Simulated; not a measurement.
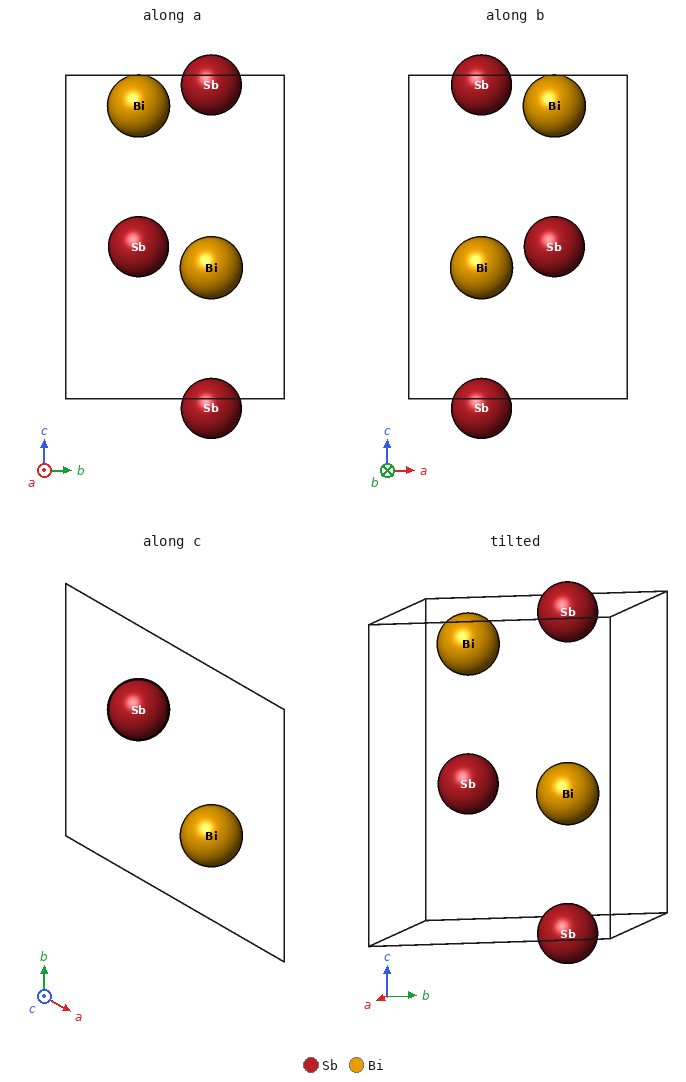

Spheres-only representation of a periodic structure, projected along the a axis, along the b axis, along the c axis and slightly off an axis. Atoms at the boundary of the conventional unit cell (the box) are drawn once for each face, edge or corner they touch.

Lattice parameters: a = 5.360 Å, b = 5.360 Å, c = 6.873 Å, α = 90.00°, β = 90.00°, γ = 120.00°. Put a along x and b in the xy plane.

Q: Record the structure as a POSCAR file, with free fractional coordinates to two decimals.

A:
```
Sb Bi
1.0
     5.360    0.000    0.000
    -2.680    4.642    0.000
     0.000    0.000    6.873
Sb Bi
2 2
Direct
  0.3333 0.6667 0.97
  0.6667 0.3333 0.47
  0.3333 0.6667 0.41
  0.6667 0.3333 0.91
```

Provenance: a structure type filled with these elements by a generator (whether the compound takes this form wasn't checked). The geometry was optimised with DFT, PBE, PAW with the program's default frozen-core files, scalar-relativistic.

Run time: the run behind this (4 atoms in its input) took 3.7 min of wall time on one thread (processor not recorded). The program was a development build.
